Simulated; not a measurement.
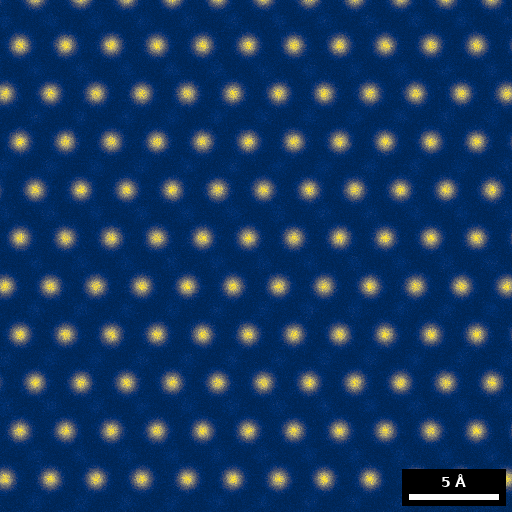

Z-contrast image of NbN. Simulated incoherent Z contrast: every atom adds Z^1.7 spread by a probe of 0.74 Å full width; channelling and multiple scattering are left out. The probe carries 15 % of its weight in a tail 2.5 times as wide. Shot noise was added.

### What two-dimensional lattice does the image show, and how large is its cell?

The pattern repeats on a rectangular net of 2.6 × 10.9 Å.

### Which plane group does this projection have?

p2mg: mirror lines in one direction, glide lines across them, twofold points on the glide lines.

The crystal is NbN (P6_3/mmc, No. 194) seen along [100]. Atomic positions: the end point of a relaxation with DFT PBEsol, scalar-relativistic, plane waves, PAW; the starting structure was generated, so it need not be a known form of this composition.

The PBEsol cell relaxation behind this (8 atoms in its input) took 2.2 min on one thread of Arm Neoverse V1, with a peak memory of 0.45 GiB. The host was shared, so the time is rough. The program was a development build.
